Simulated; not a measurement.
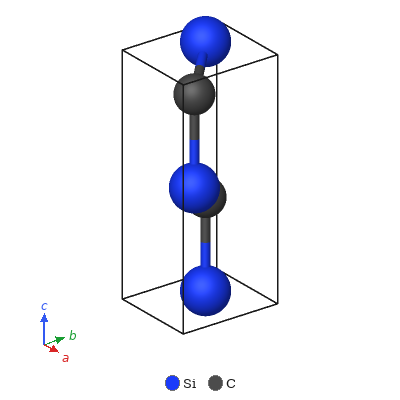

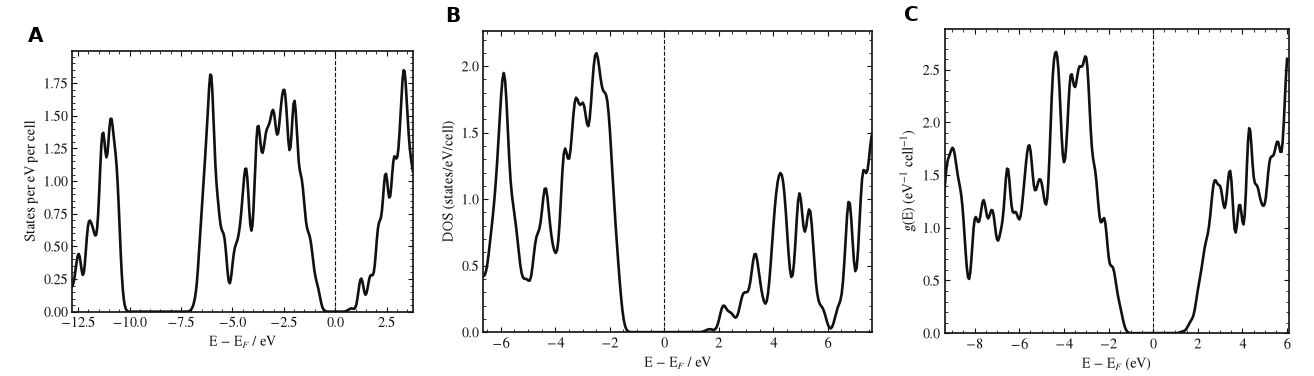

The first picture shows a structure, the second three computed total densities of states of different materials (energies from the Fermi level, put mid-gap where there is a gap; curves built from the levels of the k mesh are broadened by Gaussians of 0.3 to 0.4 eV). The structure was calculated with DFT, r2SCAN, plane waves, PAW, no spin polarisation.

**Which plot belongs to the structure shown?**

C. The structure is SiC, space group P6_3mc (No. 186), 4 atoms in the cell, wurtzite type, hydrostatic strain +1.0%, and the calculation gives a gap of 2.7 eV. The others: A is AlP, space group I-4m2 (No. 119), 2 atoms in the cell, zincblende type, epitaxial (xy) strain −4.0% (r2SCAN, gap 1.6 eV); B is AlN, space group F-43m, 2 atoms in the cell, zincblende type, hydrostatic strain +3.0% (PBE, gap 3.3 eV).

Wall time of the runs: PBE single point (2 atoms), 0.58 s; r2SCAN single point (2 runs, 2 to 4 atoms), 2.5 to 3.7 s each. They ran on 2 threads of AMD EPYC 7R13 (Zen 3). Each time covers all that its run computed. The hosts were shared, and the program was a development build.
